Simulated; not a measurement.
Take the following structure.

```cif
data_structure
_symmetry_space_group_name_H-M 'P 1'
_symmetry_Int_Tables_number 1
_cell_length_a 4.1112
_cell_length_b 4.1112
_cell_length_c 4.1112
_cell_angle_alpha 90.000
_cell_angle_beta 90.000
_cell_angle_gamma 90.000
_cell_volume 69.49
loop_
_atom_site_label
_atom_site_type_symbol
_atom_site_fract_x
_atom_site_fract_y
_atom_site_fract_z
_atom_site_occupancy
Sr1 Sr 0.00000 0.00000 0.00000 1
Tl1 Tl 0.50000 0.50000 0.50000 1
```

**Characterise the structure given above.**

Chemical formula SrTl. The symmetry is that of Pm-3m (No. 221), on a primitive cubic lattice. The structure is of the kind named caesium chloride (CsCl, B2) type. With Z = 1, the cell contains 1 Sr, 1 Tl. About every Sr there are eight Tl in a cubic arrangement at 3.56 Å. About every Tl there are eight Sr in a cubic arrangement at 3.56 Å. The bonds build a three-dimensional framework.

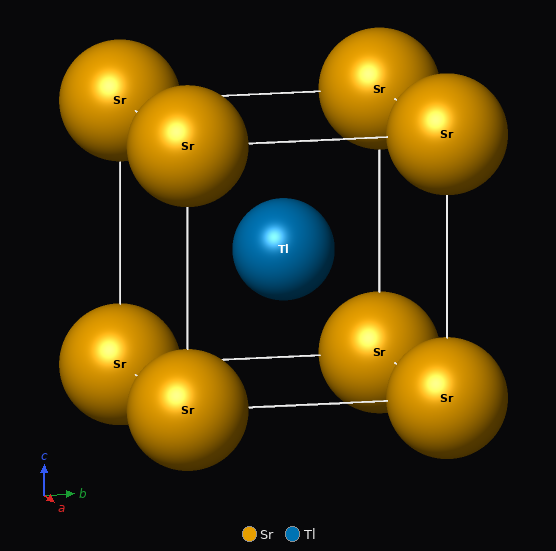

An orthographic spheres-only view of the structure, slightly off an axis. The frame is the conventional unit cell; atoms at its boundary are shown with their periodic copies. Colours: strontium orange, thallium blue.

Provenance: a structure based on an entry of the Crystallography Open Database. Earlier steps of the study may have refined or changed the cell and positions. It went into a calculation with the program.

Timing: the PBE single point behind this (4 atoms in its input) took 10 s of wall time on one thread of Arm Neoverse V2, with a peak memory of 0.43 GiB. Command: `dft run input.yaml --threads 1 --pin off --max-ram 2560MiB --backend cpu --events-out ev --progress --plain --runs-dir out`. The host was shared with other jobs. The program was a development build.
